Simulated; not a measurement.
System: zincblende NaH, space group F-43m, 2 atoms in the primitive cell, relaxed with r2SCAN; cubic a = 5.194 Å. Starting point: PBE, built-in PAW set, no spin polarisation, no spin-orbit coupling, 6×6×6 k mesh, 420 eV cutoff, fixed occupations. Many-body step: G0W0 with empty bands 104, screening cutoff 120 eV and frequency treatment contour deformation.

In PBE the smallest gap over these k points is 3.63 eV, with direct gaps of 4.32 eV at L, 5.12 eV at X and 5.59 eV at (0.17, −0.50, −0.33).

> What does G0W0 give?

Over the k points that were corrected, the smallest gap goes from 3.63 eV in PBE ((0.17, −0.50, −0.33) to L) to 5.79 eV in G0W0 ((0.17, −0.50, −0.33) to L), a change of +2.16 eV (+59 %). Counted from the valence top, the lowest empty level moves by +2.16 eV at L, +2.25 eV at X and +2.23 eV at (0.17, −0.50, −0.33); over the 10 points that were corrected the shifts run from +2.16 to +2.25 eV: a spread of 0.09 eV on a mean of 2.20 eV, so one scissor shift describes this level well. Only two empty levels a point were corrected, so a higher one could drop under them. Down to 2.8 eV under the top, the filled levels keep their depth under the top to within 0.06 eV.

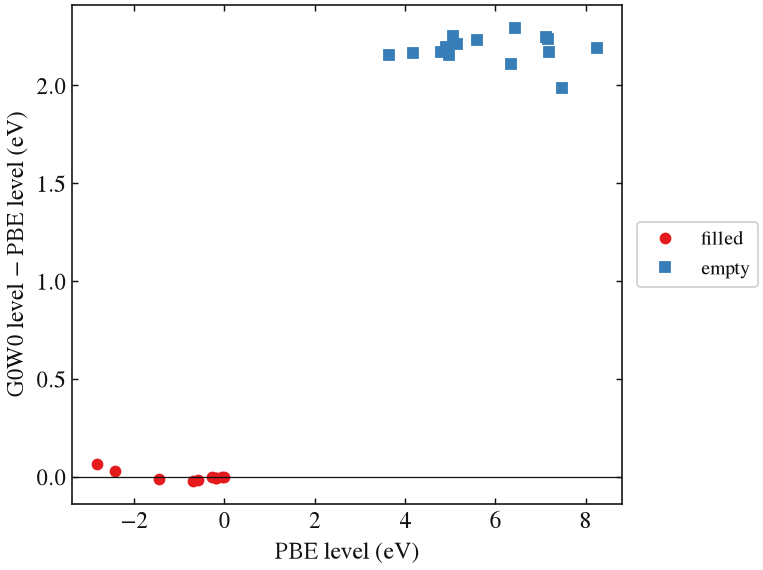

Change of each level from PBE to G0W0 against its PBE energy, both sets counted from their own valence top. Levels over 8 eV under the top or 5 eV above the conduction bottom aren't drawn.

| k point | PBE direct gap (eV) | G0W0 direct gap (eV) |
| --- | --- | --- |
| L | 4.32 | 6.50 |
| X | 5.12 | 7.38 |
| (0.17, −0.50, −0.33) | 5.59 | 7.82 |

The k mesh is thin for GW. The usual form of NaH is rocksalt. Bands, cutoffs and mesh are finite, so these values aren't at the basis limit.

Time and hardware: the run behind this (2 atoms in its input) took 39 s on 2 threads of Arm Neoverse V1, with a peak memory of 0.34 GiB. Launch command: `dft run input.yaml --threads 2 --pin off --max-ram 2211MiB --backend cpu --events-out ev --progress --plain --runs-dir out`. The host was shared with other jobs. The program was a development build.
